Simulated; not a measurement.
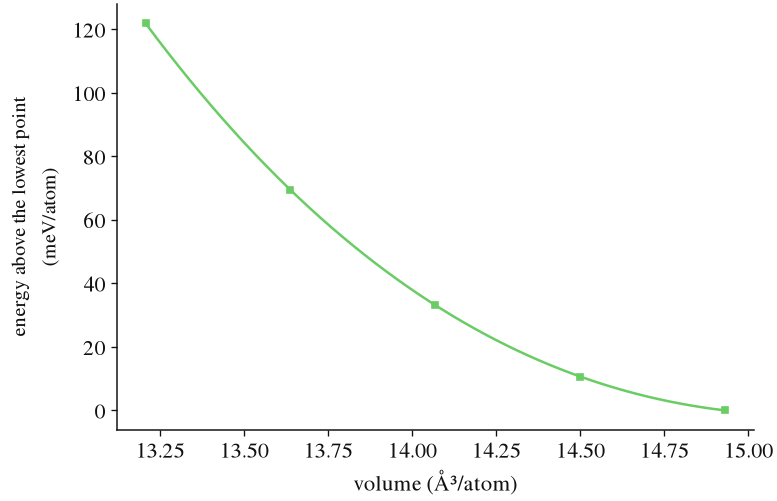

Plotted: energy above the lowest point against volume for SmO, space group Fm-3m (No. 225) (one of a set of cubic test structures, which need not be the stable phase).

Computed with a development build: equation of state of a cubic crystal from periodic Kohn-Sham density functional theory without spin; pressure of the converged LAPW basis. Level: r2SCAN.

| setting | value |
| --- | --- |
| structure type | rock salt |
| atoms in cell | 2 |
| space group number | 225 |
| lattice centring | face-centred primitive |
| k mesh | 12×12×12 |
| occupation method | Fermi–Dirac |
| occupation width | 0.1 eV |
| datasets | all-electron LAPW |
| density tolerance | 1e−09 eV |
| bands | 29 |
| nucleus | point |
| search for lower states | default |

From this curve and the settings, what does the calculation give for the pressure at the same points?

The pressure falls from 22.8 GPa at volume 13.21 Å³/atom to 2.0 GPa at 14.93 Å³/atom.

```
volume (Å³/atom)  pressure (GPa)
           13.21            22.8
           13.64            16.3
           14.07            10.8
           14.50             6.1
           14.93             2.0
```

Caveats: open f shell treated without spin; open f shell, state may not be the lowest; the volumes run don't bracket the minimum of the energy, so any equilibrium value is extrapolated.
